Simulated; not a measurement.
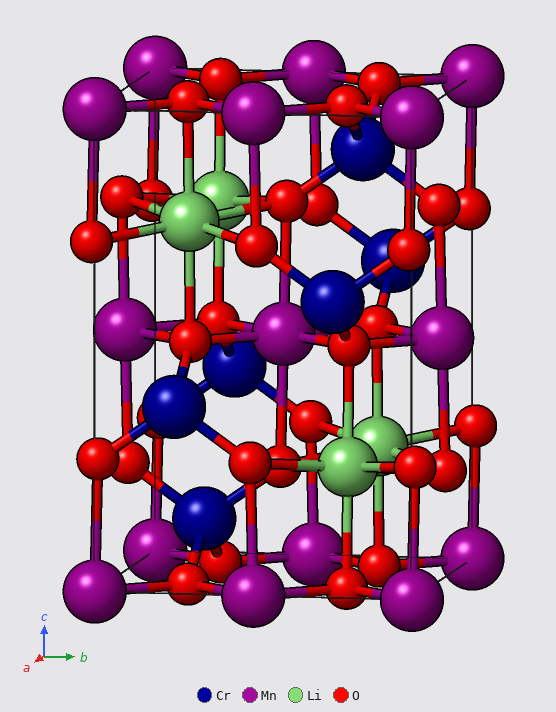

The figure gives a ball-and-stick picture of the atoms, viewed slightly off an axis. The edges of the conventional unit cell are marked. Cell: a = 5.68 Å, b = 5.84 Å, c = 8.80 Å, α = 90.00°, β = 90.00°, γ = 90.00°.

The model is a generated cell, made by putting these elements into a known structure type (the compound may or may not exist in this form); its atoms and cell weren't optimised. It went into a calculation with the program.

Characterise what is shown.

Formula: LiMnCrO4. Its lattice is body-centred orthorhombic, its space group Imma (No. 74). The cell comprises 4 formula units: 4 Li, 4 Mn, 4 Cr, 16 O. Cr is linked to four O in a distorted tetrahedral arrangement at about 1.7 to 1.8 Å. Mn is coordinated by six O in a distorted octahedral arrangement at about 2.0 to 2.4 Å. The coordination shell of Li holds six O in an octahedral arrangement at about 2.1 to 2.2 Å. O takes two kinds of site: 8h with two Li, one Cr and one Mn (about 2.1 Å to Li, 1.7 Å to Cr, 2.4 Å to Mn); 8i with two Mn, one Cr and one Li (about 2.0 Å to Mn, 1.8 Å to Cr, 2.2 Å to Li). Some metal-metal contacts may not be counted. The bonds build a three-dimensional framework.

Calculation details: DFT, PAW plane waves, PBE+U; a basis cut at 420 eV, k-points about 0.36 Å⁻¹ apart, Fermi-Dirac smearing of 0.1 eV, U_eff = 3.87 eV on Mn d, collinear spins.

Which atoms carry magnetic moments in this run, and how do they order?

The state reached is ferromagnetic. Sizes: Mn 3.8 μB and Cr 1.1 μB; net moment 12.0 μB in the run's cell of 14 atoms.

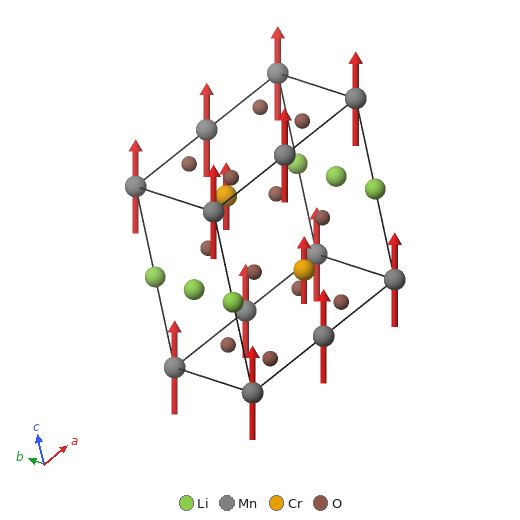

Site moments above 0.25 μB as arrows, small induced ones on non-metal atoms left out (red along the largest or up, blue against, purple across). The run's cell of 14 atoms is drawn, so axes and origin can differ from the first picture.

Is the electronic structure metallic or gapped?

No gap: in this calculation bands cross the Fermi level.

What charge does Bader's analysis assign to each element?

Li +0.90 e; Mn +1.63 e; Cr +1.94 e; O -1.17 to -1.07 e.

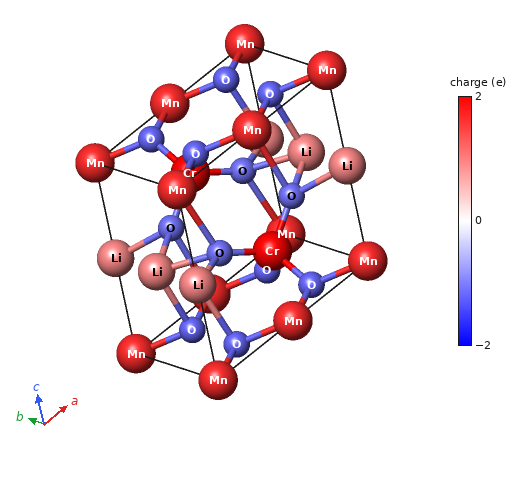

The atoms coloured by those charges. The run's cell of 14 atoms is drawn, so axes and origin can differ from the first picture.

Do the forces and the stress vanish for this geometry?

No. The largest force is 1.72 eV/Å, on O. The pressure is 4.7 GPa. The stress isn't hydrostatic: its largest component is 9.8 GPa in size.

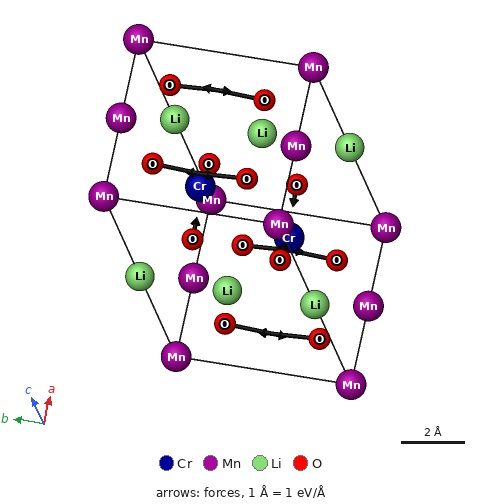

The forces as arrows. The run's cell of 14 atoms is drawn, so axes and origin can differ from the first picture.
